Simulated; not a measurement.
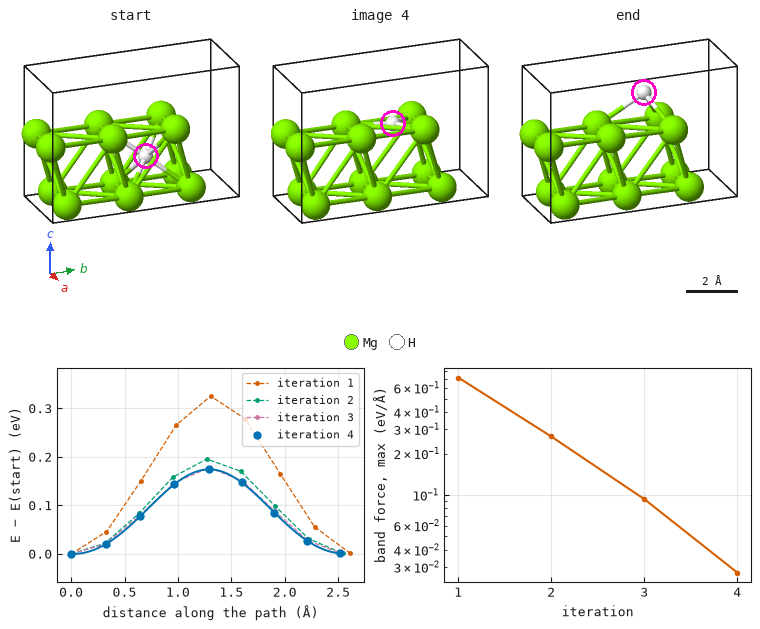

A search for the minimum-energy path of Mg with an interstitial H (13 atoms in the cell) by the nudged elastic band. Images are numbered from 0 (start) to 8 (end). The plot follows the band through its iterations. The picture is a ball-and-stick view of the simulation cell (origin moved), seen slightly off an axis. The moving atom is ringed, with any periodic copies. Bonds to atoms that aren't drawn are left out.

Computed with DFT PBE, scalar-relativistic, plane waves, PAW.

Input file:
```yaml
crystal:
  lattice:
    - [6.42, 0.0, 0.0]
    - [-4.815, 8.339825, 0.0]
    - [0.0, 0.0, 5.21304]
  atoms:
    - { symbol: Mg, position: [0.00067833, -0.00083836, -0.0033591] }
    - { symbol: Mg, position: [0.1685947, 0.22307184, 0.50412348] }
    - { symbol: Mg, position: [0.00129315, 0.33445122, 0.0020944] }
    - { symbol: Mg, position: [0.16727367, 0.55516911, 0.50146479] }
    - { symbol: Mg, position: [0.00114873, 0.66730051, 0.00299915] }
    - { symbol: Mg, position: [0.16840804, 0.88945632, 0.50177704] }
    - { symbol: Mg, position: [0.49828744, -0.00069454, -0.00425909] }
    - { symbol: Mg, position: [0.66588726, 0.22312133, 0.50324001] }
    - { symbol: Mg, position: [0.49825194, 0.33259877, -0.00166694] }
    - { symbol: Mg, position: [0.66562622, 0.55513692, 0.49733431] }
    - { symbol: Mg, position: [0.49941149, 0.66708238, -0.00156437] }
    - { symbol: Mg, position: [0.66563876, 0.88797759, 0.49759776] }
    - { symbol: H, position: [0.33663996, 0.11432671, 0.24826387] }
basis:
  ecutwfc: 420.0
kpoints:
  mp_grid: { grid: [3, 2, 3] }
hamiltonian:
  xc: pbe
scf:
  occupations: { method: gaussian, width: 0.05 }
  lower_state_search: "off"
neb:
  images: 7
  f_tol: 0.03
  initial_path: idpp
  max_iterations: 74
  final_atoms:
    - { symbol: Mg, position: [8.908e-05, -0.00112876, 0.0035702] }
    - { symbol: Mg, position: [0.16870538, 0.22303748, 0.49543567] }
    - { symbol: Mg, position: [0.001044, 0.33439624, -0.00259963] }
    - { symbol: Mg, position: [0.16703704, 0.55498983, 0.49776163] }
    - { symbol: Mg, position: [0.00149463, 0.66765475, -0.00355956] }
    - { symbol: Mg, position: [0.16883325, 0.89007461, 0.49839465] }
    - { symbol: Mg, position: [0.49866174, -0.00107635, 0.00480697] }
    - { symbol: Mg, position: [0.6655146, 0.22300247, 0.49647724] }
    - { symbol: Mg, position: [0.49846097, 0.33306136, 0.0013909] }
    - { symbol: Mg, position: [0.66597163, 0.55553628, 0.50214971] }
    - { symbol: Mg, position: [0.49909188, 0.66678489, 0.00086911] }
    - { symbol: Mg, position: [0.66537686, 0.88786871, 0.50232741] }
    - { symbol: H, position: [0.33478355, 0.11630909, 0.7374018] }
  order_check: true
```

Run as
```bash
dft run input.yaml --threads 2 --pin off --max-ram 5120MiB --backend cpu --events-out ev --progress --plain --runs-dir out
```

### Did the band converge, and can the barrier be trusted?

The run is converged, with reservations. The band converged in 4 iterations. The largest component of the band force went from 0.71 to 0.027 eV/Å. The climbing image converged on the top of the path. A check of its curvatures didn't confirm a first-order saddle. The first iteration put the highest image at 0.325 eV. The barrier is about 0.174 eV in both directions, with image 4 at the top; the ends have nearly the same energy.

Limits of the set-up: the k-point mesh may be coarse for a cell with partly filled bands; the periodic images lie only 5.2 Å apart, so the values are limited by the cell's size.

The PBE path search behind this (13 atoms in its input) took 4 min (wall time) on 2 threads of Intel Xeon Platinum 8581C (Emerald Rapids), with a peak memory of 1.4 GiB. The host was shared, so the time is rough. The program was a development build.
